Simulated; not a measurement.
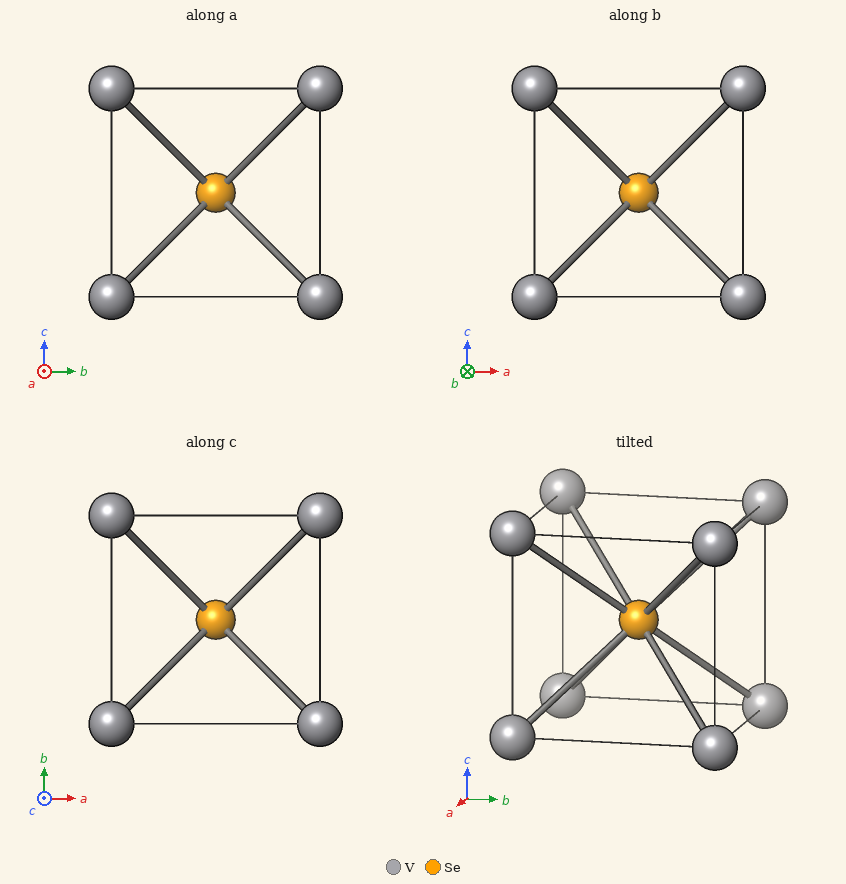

A ball-and-stick rendering, viewed along the a axis, along the b axis, along the c axis and slightly off an axis. The parallelepiped is the conventional unit cell.

Lattice parameters: a = 3.1092 Å, b = 3.1092 Å, c = 3.1092 Å, α = 90.000°, β = 90.000°, γ = 90.000°.

Set out the cell and atoms as a CIF in P1 with every atom of the cell.

```cif
data_structure
_symmetry_space_group_name_H-M 'P 1'
_symmetry_Int_Tables_number 1
_cell_length_a 3.1092
_cell_length_b 3.1092
_cell_length_c 3.1092
_cell_angle_alpha 90.000
_cell_angle_beta 90.000
_cell_angle_gamma 90.000
_cell_volume 30.06
loop_
_atom_site_label
_atom_site_type_symbol
_atom_site_fract_x
_atom_site_fract_y
_atom_site_fract_z
_atom_site_occupancy
V1 V 0.0000 0.0000 0.0000 1
Se1 Se 0.5000 0.5000 0.5000 1
```

Its origin is a structure type filled with these elements by a generator (whether the compound takes this form wasn't checked). Cell shown after relaxation with the program, DFT PBE, scalar-relativistic, plane waves, PAW.

The PBE cell relaxation behind this (2 atoms in its input) took 38 s on 2 threads (processor not recorded). The program was a development build.
